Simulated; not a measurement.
# BiTeI: one candidate structure, part 3 of 3

Where does BiTeI go from the start given, matlockite type (P4/nmm, No. 129)?

DFT PBE, scalar-relativistic, plane waves, PAW. Earlier steps stand in the parts before.

## (4) Relaxing cell and atoms

Input file input.yaml:

```yaml
crystal:
  lattice:
    - [4.6991405028, 0.0, 0.0]
    - [0.0, 4.6991405028, 0.0]
    - [0.0, 0.0, 9.5701854243]
  atoms:
    - { symbol: Bi, position: [0.5, 0.0, 0.6659731318] }
    - { symbol: Bi, position: [0.0, 0.5, 0.3340268682] }
    - { symbol: Te, position: [0.5, 0.0, 0.3552947356] }
    - { symbol: Te, position: [0.0, 0.5, 0.6447052644] }
    - { symbol: I, position: [0.0, 0.0, 0.0] }
    - { symbol: I, position: [0.5, 0.5, 0.0] }
basis:
  ecutwfc: 420
kpoints:
  mp_grid: { grid: [8, 8, 4] }
hamiltonian:
  xc: pbe
scf:
  occupations: { method: gaussian, width: 0.1 }
output:
  forces: true
  stress: true
  eigenvalues: true
relax:
  adjacent_minimum: "off"
  f_tol: 0.01
  max_steps: 80
  cell: { stress_tol: 0.05 }
```

Launch:

```sh
$ dft run input.yaml --threads 1 --pin off --max-ram 2560MiB --backend cpu --events-out ev --progress --plain --runs-dir out
```

The program printed:

```text
Warning: RAYON_NUM_THREADS=1 ignored (pool sized by the plan → 1); use --threads N
Engine: dft, aarch64-unknown-linux-gnu
Pseudopotentials: kind: paw
Pseudopotential: Bi, paw, valence charge 15, recommended cutoff 420 eV (normal), Bi.paw
Pseudopotential: Te, paw, valence charge 16, recommended cutoff 420 eV (normal), Te.paw
Pseudopotential: I, paw, valence charge 17, recommended cutoff 420 eV (normal), I.paw
Functional definition: PBE
  parameter kappa = 0.804
  parameter beta = 0.06672455060314922
  exchange = pbe_x(kappa = kappa, mu = beta*pi^2/3)
  correlation = pbe_c(beta = beta)
Crystal: 6 atoms, lattice volume = 211.328 Å³
Basis set: ecut = 420 eV, 4119 PW (Γ), exchange–correlation on 64×64×128 points (8 copies of the dense FFT grid, shifted against one another)
Bands: 58, of which v1, the nominal top of the filled ones, is band 48 counted from 1 (47 counted from 0)
Symmetry: 16 space group operations
Space group: P4/nmm (ITA 129), of the structure as read, at distance tolerance 6.0e-5 Å
k-points: 45 of 256
Non-local potential: Bi, projectors of the file, l = 0: 2, l = 1: 2, l = 2: 2, l = 3: 2
Non-local potential: Te, projectors of the file, l = 0: 2, l = 1: 2, l = 2: 2, l = 3: 2
Non-local potential: I, projectors of the file, l = 0: 2, l = 1: 2, l = 2: 2, l = 3: 2
PAW form: soft (Blöchl's): semilocal exchange-correlation on the pseudo side does not see the compensation charge
PAW one-centre angular grid: Bi, 590 points (default); XC on 64 Gauss nodes
PAW one-centre angular grid: Te, 590 points (default); XC on 64 Gauss nodes
PAW one-centre angular grid: I, 590 points (default); XC on 64 Gauss nodes
Initial density: superposition of atomic densities (neutral atoms: chi_scale 0, normalization atom), corrected by the library's trained network
Initial wavefunctions: pseudopotential atomic-orbital guess
Functional: x = pbe(κ = 0.804, μ = 0.2195149727645171), c = pbe(β = 0.06672455060314922)
SCF iter   1: F=—  HF=-53779.132121 eV  |F-HF|=—  |Δ(HF+E_count)|=         —  Δρ=2.89e-3  dr2=5.45e-2  ethr=1.77e-3  ⟨swp⟩=10.5  Hψ=11688  notcnv=0
preconditioner: auto → Resta (q_TF=auto, 2.392 Å⁻¹)  ε∞=4.1  [insulator: Δε(μ)=0.102 eV  Ē_g=8.764 eV  σ=0.100 eV  W_gap=0.53  n_scr=54 (ndim 8)  ℏωp=15.3 eV  f_vac=0.003  D(μ)=2.45/eV (n_scr^D=8)  ε∞_Penn≈4.1]
SCF iter   2: F=—  HF=-53779.121195 eV  |F-HF|=—  |Δ(HF+E_count)|=   1.09e-2  Δρ=1.58e-3  dr2=1.28e-2  ethr=5.67e-5  ⟨swp⟩=2.0  Hψ=4058  notcnv=0  defer=2
preconditioner: auto → Kerker (q_TF=auto, 2.392 Å⁻¹)  [metal: Δε(μ)=0.046 eV  Ē_g=8.774 eV  σ=0.100 eV  W_gap=0.25  n_scr=54 (ndim 8)  ℏωp=15.3 eV  f_vac=0.003  D(μ)=2.92/eV (n_scr^D=16)]
SCF iter   3: F=—  HF=-53779.119395 eV  |F-HF|=—  |Δ(HF+E_count)|=   1.80e-3  Δρ=4.26e-4  dr2=2.00e-3  ethr=1.34e-5  ⟨swp⟩=2.0  Hψ=3477  notcnv=0  defer=2
SCF iter   4: F=—  HF=-53779.119225 eV  |F-HF|=—  |Δ(HF+E_count)|=   1.69e-4  Δρ=2.07e-4  dr2=4.51e-4  ethr=2.08e-6  ⟨swp⟩=1.5  Hψ=2578  notcnv=0  defer=2
SCF iter   5: F=—  HF=-53779.119183 eV  |F-HF|=—  |Δ(HF+E_count)|=   4.19e-5  Δρ=7.06e-5  dr2=1.07e-5  ethr=4.69e-7  ⟨swp⟩=2.0  Hψ=2964  notcnv=0  defer=2
SCF iter   6: F=—  HF=-53779.119173 eV  |F-HF|=—  |Δ(HF+E_count)|=   1.06e-5  Δρ=2.11e-5  dr2=1.75e-6  ethr=1.11e-8  ⟨swp⟩=2.2  Hψ=4220  notcnv=0  defer=2
SCF iter   7: F=—  HF=-53779.119173 eV  |F-HF|=—  |Δ(HF+E_count)|=   2.24e-8  Δρ=7.80e-6  dr2=5.91e-7  ethr=1.82e-9  ⟨swp⟩=2.0  Hψ=4563  notcnv=0  defer=2
SCF iter   8: F=-53779.119173 eV  HF=-53779.119173 eV  |F-HF|=7.87e-9  |Δ(HF+E_count)|=   1.53e-8  Δρ=2.36e-6  dr2=2.08e-8  ethr=1.04e-10  ⟨swp⟩=11.4  Hψ=13877  notcnv=0
SCF 1 converged in 8 iterations: F = -53779.119173 eV  dr2 = 2.08e-8
relax step   1: F+E_penalty+E_count = -53779.11917261 eV  Δ(F+E_penalty+E_count) = +0.000e0 eV  max|allowed force component| = 1.738e-1 eV/Å  Δτ_max = 0.0000 Å  P = -0.175 GPa  Ω = 211.328 Å³  (8 SCF iters, dr2 threshold 1.00e-7 eV, accepted)
Crystal: 6 atoms, lattice volume = 210.749 Å³
Initial density: handed on by an earlier stage of this run
Initial wavefunctions: those handed on with the density
iter 1 solved again at ethr=1.37e-5 eV; its pass at ethr=3.10e-3 eV (dr2=1.32e-2 eV) is discarded
SCF iter   1: F=—  HF=-53779.121922 eV  |F-HF|=—  |Δ(HF+E_count)|=         —  Δρ=1.28e-3  dr2=1.53e-2  ethr=1.37e-5  ⟨swp⟩=2.0  Hψ=10873  notcnv=0
preconditioner: auto → Kerker (q_TF=auto, 2.393 Å⁻¹)  [metal: Δε(μ)=0.084 eV  Ē_g=8.818 eV  σ=0.100 eV  W_gap=0.45  n_scr=54 (ndim 8)  ℏωp=15.3 eV  f_vac=0.001  D(μ)=2.37/eV (n_scr^D=8)]
SCF iter   2: F=—  HF=-53779.120553 eV  |F-HF|=—  |Δ(HF+E_count)|=   1.37e-3  Δρ=6.76e-4  dr2=5.85e-3  ethr=1.37e-5  ⟨swp⟩=1.0  Hψ=2610  notcnv=0
SCF iter   3: F=—  HF=-53779.119846 eV  |F-HF|=—  |Δ(HF+E_count)|=   7.07e-4  Δρ=1.67e-4  dr2=3.35e-4  ethr=6.09e-6  ⟨swp⟩=1.8  Hψ=2675  notcnv=0
SCF iter   4: F=—  HF=-53779.119798 eV  |F-HF|=—  |Δ(HF+E_count)|=   4.79e-5  Δρ=7.34e-5  dr2=4.74e-5  ethr=3.49e-7  ⟨swp⟩=2.0  Hψ=3451  notcnv=0
SCF iter   5: F=—  HF=-53779.119794 eV  |F-HF|=—  |Δ(HF+E_count)|=   4.25e-6  Δρ=2.99e-5  dr2=1.31e-5  ethr=4.94e-8  ⟨swp⟩=2.0  Hψ=4080  notcnv=0
SCF iter   6: F=-53779.119794 eV  HF=-53779.119794 eV  |F-HF|=7.17e-8  |Δ(HF+E_count)|=   2.75e-8  Δρ=1.25e-5  dr2=5.22e-7  ethr=6.25e-10  ⟨swp⟩=7.8  Hψ=13210  notcnv=0
SCF 2 converged in 6 iterations: F = -53779.119794 eV  dr2 = 5.22e-7
relax step   2: F+E_penalty+E_count = -53779.11979428 eV  Δ(F+E_penalty+E_count) = -6.217e-4 eV  max|allowed force component| = 1.796e-1 eV/Å  Δτ_max = 0.0363 Å  P = +0.351 GPa  Ω = 210.749 Å³  energy of the carried Pulay correction = +8.884e-5 eV  (6 SCF iters, dr2 threshold 6.00e-7 eV, accepted)
Crystal: 6 atoms, lattice volume = 211.699 Å³
Basis set: ecut = 420 eV, 4137 PW (Γ), exchange–correlation on 64×64×128 points (8 copies of the dense FFT grid, shifted against one another)
iter 1 solved again at ethr=6.89e-6 eV; its pass at ethr=3.10e-3 eV (dr2=6.62e-3 eV) is discarded
SCF iter   1: F=—  HF=-53779.125726 eV  |F-HF|=—  |Δ(HF+E_count)|=         —  Δρ=7.13e-4  dr2=6.86e-3  ethr=6.89e-6  ⟨swp⟩=2.2  Hψ=11917  notcnv=0
preconditioner: auto → Kerker (q_TF=auto, 2.391 Å⁻¹)  [metal: Δε(μ)=0.030 eV  Ē_g=8.800 eV  σ=0.100 eV  W_gap=0.17  n_scr=54 (ndim 8)  ℏωp=15.3 eV  f_vac=0.001  D(μ)=3.22/eV (n_scr^D=16)]
SCF iter   2: F=—  HF=-53779.125201 eV  |F-HF|=—  |Δ(HF+E_count)|=   5.25e-4  Δρ=3.51e-4  dr2=1.90e-3  ethr=6.89e-6  ⟨swp⟩=1.0  Hψ=2610  notcnv=0
SCF iter   3: F=—  HF=-53779.125002 eV  |F-HF|=—  |Δ(HF+E_count)|=   1.99e-4  Δρ=1.02e-4  dr2=1.55e-4  ethr=1.98e-6  ⟨swp⟩=1.1  Hψ=2613  notcnv=0
SCF iter   4: F=—  HF=-53779.124960 eV  |F-HF|=—  |Δ(HF+E_count)|=   4.23e-5  Δρ=4.56e-5  dr2=1.24e-5  ethr=1.62e-7  ⟨swp⟩=2.0  Hψ=4162  notcnv=0
SCF iter   5: F=—  HF=-53779.124959 eV  |F-HF|=—  |Δ(HF+E_count)|=   1.05e-6  Δρ=1.55e-5  dr2=3.15e-6  ethr=1.29e-8  ⟨swp⟩=2.0  Hψ=3560  notcnv=0
SCF iter   6: F=-53779.124959 eV  HF=-53779.124959 eV  |F-HF|=1.17e-7  |Δ(HF+E_count)|=   1.86e-7  Δρ=6.16e-6  dr2=2.77e-7  ethr=6.25e-10  ⟨swp⟩=6.6  Hψ=12290  notcnv=0
SCF 3 converged in 6 iterations: F = -53779.124959 eV  dr2 = 2.77e-7
relax step   3: F+E_penalty+E_count = -53779.12495880 eV  Δ(F+E_penalty+E_count) = -5.165e-3 eV  max|allowed force component| = 1.846e-2 eV/Å  Δτ_max = 0.0169 Å  P = +0.029 GPa  Ω = 211.699 Å³  energy of the carried Pulay correction = -5.677e-5 eV  (6 SCF iters, dr2 threshold 6.00e-7 eV, accepted)
[... 10 lines left out ...]
relax step   4: F+E_penalty+E_count = -53779.12524397 eV  Δ(F+E_penalty+E_count) = -2.852e-4 eV  max|allowed force component| = 1.149e-2 eV/Å  Δτ_max = 0.0058 Å  P = +0.013 GPa  Ω = 212.117 Å³  energy of the carried Pulay correction = -1.208e-4 eV  (6 SCF iters, dr2 threshold 2.13e-8 eV, accepted)
[... 12 lines left out ...]
relax step   5: F+E_penalty+E_count = -53779.12536229 eV  Δ(F+E_penalty+E_count) = -1.183e-4 eV  max|allowed force component| = 6.754e-4 eV/Å  Δτ_max = 0.0081 Å  P = +0.004 GPa  Ω = 212.640 Å³  energy of the carried Pulay correction = -2.005e-4 eV  (7 SCF iters, dr2 threshold 8.25e-9 eV, accepted)
Basis set: ecut = 420 eV, 4145 PW (Γ), exchange–correlation on 64×64×144 points (8 copies of the dense FFT grid, shifted against one another)
Initial wavefunctions: pseudopotential atomic-orbital guess (no wavefunctions were taken with the density)
iter 1 solved again at ethr=2.63e-7 eV; its pass at ethr=3.10e-3 eV (dr2=2.53e-4 eV) is discarded
SCF iter   1: F=—  HF=-53779.123960 eV  |F-HF|=—  |Δ(HF+E_count)|=         —  Δρ=2.00e-4  dr2=1.83e-6  ethr=2.63e-7  ⟨swp⟩=3.7  Hψ=19000  notcnv=0
preconditioner: auto → Kerker (q_TF=auto, 2.390 Å⁻¹)  [metal: Δε(μ)=0.083 eV  Ē_g=8.789 eV  σ=0.100 eV  W_gap=0.44  n_scr=54 (ndim 8)  ℏωp=15.3 eV  f_vac=0.001  D(μ)=2.68/eV (n_scr^D=16)]
SCF iter   2: F=—  HF=-53779.125162 eV  |F-HF|=—  |Δ(HF+E_count)|=   1.20e-3  Δρ=1.01e-4  dr2=4.55e-7  ethr=1.91e-9  ⟨swp⟩=2.1  Hψ=4739  notcnv=0
SCF iter   3: F=—  HF=-53779.125567 eV  |F-HF|=—  |Δ(HF+E_count)|=   4.05e-4  Δρ=3.18e-6  dr2=3.54e-9  ethr=4.74e-10  ⟨swp⟩=2.0  Hψ=3422  notcnv=0
SCF iter   4: F=—  HF=-53779.125567 eV  |F-HF|=—  |Δ(HF+E_count)|=   3.37e-7  Δρ=4.74e-7  dr2=6.36e-10  ethr=3.68e-12  ⟨swp⟩=2.1  Hψ=4500  notcnv=0
SCF iter   5: F=—  HF=-53779.125567 eV  |F-HF|=—  |Δ(HF+E_count)|=  9.02e-10  Δρ=1.49e-7  dr2=1.24e-10  ethr=1.00e-12  ⟨swp⟩=2.1  Hψ=3697  notcnv=0
SCF iter   6: F=-53779.125567 eV  HF=-53779.125567 eV  |F-HF|=0.00e0  |Δ(HF+E_count)|=  1.46e-11  Δρ=5.02e-8  dr2=1.32e-11  ethr=1.00e-12  ⟨swp⟩=8.7  Hψ=11836  notcnv=0
SCF 6 converged in 6 iterations: F = -53779.125567 eV  dr2 = 1.32e-11
relax step   6: F+E_penalty+E_count = -53779.12556724 eV  Δ(F+E_penalty+E_count) = -2.049e-4 eV  max|allowed force component| = 6.869e-4 eV/Å  Δτ_max = 0.0000 Å  P = +0.003 GPa  Ω = 212.640 Å³  stress off target by 6.51e-3 GPa  SCF on the basis re-selected at this cell (its energy is not comparable with the rows above)  (6 SCF iters)
basis re-selected at this cell: Δ(F+E_penalty+E_count) = -2.049e-4 eV, ΔP = -0.000 GPa vs the last step (what re-selecting the basis moved, of the pressure what is left beyond the Pulay correction that the steps carried, after the strain that the cell walked since its last selection, with what the two solves' SCF thresholds leave and, on support functions, any second-order correction that the steps lacked; it is no measure of the basis error at this ecutwfc). The dense FFT grid was sized anew with the basis: this SCF ran on 32×32×72 points, the steps before it on 32×32×64, so part of this shift can come from that change (see relax.cell in the input reference). This SCF's stress stands 6.51e-3 GPa from its target on what of the cell is left free (relax.cell.stress_tol is 5.00e-2 GPa) and its largest allowed force component is 6.87e-4 eV/Å (relax.f_tol is 1.00e-2 eV/Å): within both
SCF converged after 6 iterations
Free energy (F): -53779.125567 eV
Harris-Foulkes:  -53779.125567 eV  (|F-HF|=0.00e0)
Internal energy: -53779.112166 eV  (E = F + TS)
E sigma→0 (E₀):  -53779.118866 eV
Entropy (-TS):   -0.013402 eV (-2.234 meV/atom)
Fermi energy:    8.689515 eV
--- Per-component energies (eV) ---
  E_band       = -1480.213473
  E_kinetic    = 1338.673649
  E_local      = -9269.907187  (includes V_loc(G=0)·N_el)
  E_nonlocal   = 316.160542
  E_hartree    = 4522.666600
  E_xc         = -805.913245
  E_vxc        = -751.778985  (∫ρ·V_xc dr)
  E_paw        = -40279.399055  (= ΣΔE_a)
  E_vpaw       = -2158.693652  (= ΣTr[D̂ρ^β])
  E_aug_tail   = -0.001198  (compensation charges beyond the density's cutoff)
  E_ewald      = -9601.392270
  E_smearing   = -0.013402  (= −TS)
  E_closure    = -0.000000  (closes the sum)
  Σ components = -53779.125567   (vs F -53779.125567, Δ=0.00e0)
--- Forces (eV/Å), atoms counted from 1 ---
  atom   1  Bi    -0.00000000     0.00000000    -0.00068692
  atom   2  Bi    -0.00000000     0.00000000     0.00068692
  atom   3  Te     0.00000000     0.00000000    -0.00017712
  atom   4  Te     0.00000000     0.00000000     0.00017712
  atom   5  I      0.00000000     0.00000000    -0.00000000
  atom   6  I      0.00000000     0.00000000    -0.00000000
  max |Σ_I F_I| component: 9.76e-19 eV/Å
--- Stress (GPa, compression-positive) ---
        0.001356       0.000000       0.000000
        0.000000       0.001356       0.000000
        0.000000       0.000000       0.006508
  P = ⅓ Tr σ = 0.0031 GPa (0.031 kbar)
--- Band table (eV; the first three rows and the last of 45) ---
  k-point 0: bands = ["-36.5748", "-36.5680", "-36.5594", "-36.5472", "-36.4725", "-36.4725", "-36.4685", "-36.4685", "-36.4435", "-36.4337", "-28.4554", "-28.4549", "-28.4487", "-28.4487", "-28.4477", "-28.4477", "-28.4403", "-28.4399", "-28.4397", "-28.4391", "-14.6079", "-14.5978", "-14.5755", "-14.5755", "-14.5698", "-14.5698", "-14.5466", "-14.5447", "-14.5431", "-14.5404", "-5.0918", "-4.3504", "-2.9312", "-2.7758", "-1.5105", "0.1490", "4.5314", "4.5314", "4.5411", "4.9084", "5.2366", "5.2366", "6.2443", "6.2443", "7.0647", "7.2822", "8.8966", "8.8966", "10.2777", "10.5180", "10.5180", "11.3144", "11.7386", "11.7729", "11.7729", "12.6903", "13.4681", "14.4984"]
  k-point 1: bands = ["-36.5748", "-36.5680", "-36.5594", "-36.5472", "-36.4725", "-36.4725", "-36.4685", "-36.4685", "-36.4435", "-36.4337", "-28.4554", "-28.4549", "-28.4487", "-28.4487", "-28.4477", "-28.4477", "-28.4403", "-28.4399", "-28.4397", "-28.4391", "-14.6080", "-14.5978", "-14.5754", "-14.5754", "-14.5698", "-14.5698", "-14.5466", "-14.5447", "-14.5431", "-14.5404", "-5.0669", "-4.4092", "-2.8779", "-2.7758", "-1.5083", "0.1427", "3.9025", "4.5813", "4.5813", "5.1261", "5.1261", "5.8374", "6.3201", "6.3201", "7.0923", "7.2795", "8.9032", "8.9032", "9.6160", "10.5037", "10.5037", "11.2953", "11.4116", "11.7845", "11.7845", "13.1633", "13.3656", "13.9551"]
  k-point 2: bands = ["-36.5748", "-36.5679", "-36.5594", "-36.5472", "-36.4725", "-36.4725", "-36.4685", "-36.4685", "-36.4435", "-36.4337", "-28.4554", "-28.4549", "-28.4487", "-28.4487", "-28.4477", "-28.4477", "-28.4403", "-28.4399", "-28.4397", "-28.4390", "-14.6080", "-14.5978", "-14.5754", "-14.5754", "-14.5698", "-14.5698", "-14.5466", "-14.5447", "-14.5431", "-14.5404", "-5.0382", "-4.4694", "-2.8266", "-2.7758", "-1.5059", "0.1360", "3.6131", "4.6534", "4.6534", "5.0021", "5.0021", "6.3876", "6.3876", "6.5656", "7.1171", "7.2768", "8.8837", "8.9097", "8.9097", "10.4909", "10.4909", "11.0290", "11.5335", "11.7921", "11.7921", "12.8776", "13.6592", "13.6592"]
  k-point 44: bands = ["-36.5635", "-36.5635", "-36.5616", "-36.5616", "-36.4728", "-36.4728", "-36.4682", "-36.4682", "-36.4380", "-36.4380", "-28.4549", "-28.4549", "-28.4489", "-28.4489", "-28.4477", "-28.4477", "-28.4396", "-28.4396", "-28.4395", "-28.4395", "-14.5992", "-14.5992", "-14.5775", "-14.5775", "-14.5701", "-14.5701", "-14.5486", "-14.5486", "-14.5375", "-14.5375", "-3.8781", "-3.8781", "-2.9804", "-2.9804", "-1.3955", "-1.3955", "3.4485", "3.4485", "3.6363", "3.6363", "4.9205", "4.9205", "5.7612", "5.7612", "6.4017", "6.4017", "9.7867", "9.7867", "10.7159", "10.7159", "11.5981", "11.5981", "12.8723", "12.8723", "13.4176", "13.4176", "14.0773", "14.0773"]
--- Relaxed structure (5 steps of the walk, 5 accepted, 1 SCFs on fresh bases) ---
  F+E_penalty+E_count = -53779.12556724 eV   max|allowed force component| = 6.869e-4 eV/Å   (the final SCF, on the basis selected at the relaxed cell)
  cell:  # Å, volume = 212.6403 Å³
    - [4.698090213786249, -5.9351706850717995e-37, 0.0]
    - [-5.9351706850717995e-37, 4.698090213786249, 0.0]
    - [0.0, 0.0, 9.633916727063296]
  atoms:
    - { symbol: Bi, position: [0.5, 5.603380754997595e-37, 0.6628117420950717] }
    - { symbol: Bi, position: [-8.458436663496371e-36, 0.5, 0.3371882579049282] }
    - { symbol: Te, position: [0.5, 5.683429051497561e-36, 0.35761435362086746] }
    - { symbol: Te, position: [-1.7583942464492456e-35, 0.5, 0.6423856463791325] }
    - { symbol: I, position: [1.619643865849305e-35, -2.3214005984990037e-36, 3.7763189336351755e-21] }
    - { symbol: I, position: [0.5, 0.5, 3.7763189336351755e-21] }
```

Run time: 3.1 min. Hardware: 1 thread of Arm Neoverse V1, shared host; peak memory 0.7 GiB.

The steps of the relaxation:

```csv
step,E - E(step 1) (eV/cell),largest force component (eV/Å),pressure (GPa),volume (Å³)
1,0.0000,0.1738,-0.17,211.33
2,-0.0006,0.1796,0.35,210.75
3,-0.0058,0.0185,0.03,211.70
4,-0.0061,0.0115,0.01,212.12
5,-0.0062,0.0007,0.00,212.64
6,-0.0064,0.0007,0.00,212.64
```

Step 1 is the start. Step 6 repeats the geometry before it on a plane-wave basis chosen anew for that cell, so its energy need not be comparable with the rows above.

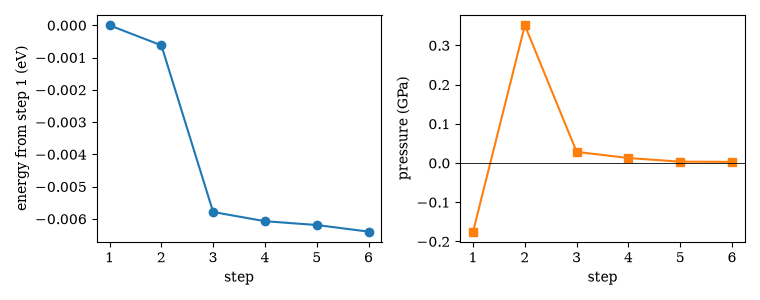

Energy and pressure along the relaxation.

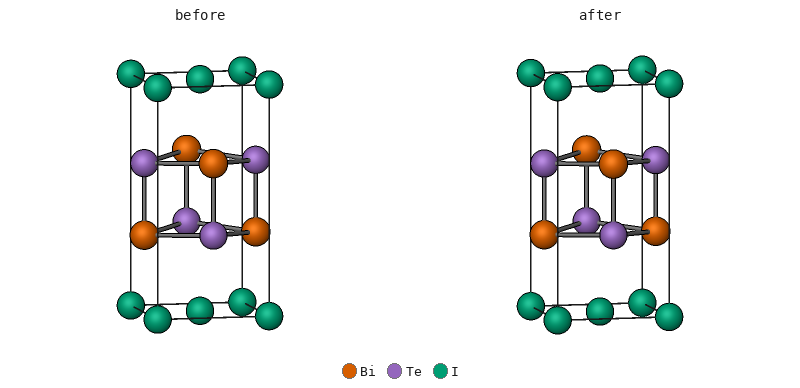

The structure before (left) and after (right) the relaxation, drawn at the same scale. The change is too small to see at this scale.

|  | before | after | change |
| --- | --- | --- | --- |
| a (Å) | 4.699 | 4.698 | 0.0 % |
| b (Å) | 4.699 | 4.698 | 0.0 % |
| c (Å) | 9.570 | 9.634 | +0.7 % |
| volume (Å³/atom) | 35.22 | 35.44 | +0.6 % |
| shortest distance (Å) | 2.973 | 2.940 | -1.1 % |
| space group (0.01 Å) | P4/nmm | P4/nmm | same |

Forces and stress were held to the start's 16 operations: a distortion of lower symmetry was not tested.

## (5) Results

What follows sums up all 3 parts. Changes of volume or cell count from the first structure of part 1.

Formation energies count from the elements, computed with the same settings in runs not shown here.

| quantity | value |
| --- | --- |
| cell | a = 4.698 Å, b = 4.698 Å, c = 9.634 Å, α = 90.00°, β = 90.00°, γ = 90.00° |
| space group | P4/nmm (No. 129) |
| volume | 35.44 Å³/atom |
| gap on the mesh | none (metal) |
| formation energy from the elements | -0.048 eV/atom |

In words: The space group stayed P4/nmm, and from the first guess the volume went from 35.75 to 35.44 Å³/atom. With -0.05 eV/atom it lies under the elements, which doesn't yet make it stable against other compounds of them. Spin-orbit coupling is left out for Bi, I, Te. Layers here are held mostly by dispersion, which this level lacks, so their spacing and the stiffness across them are unreliable there.
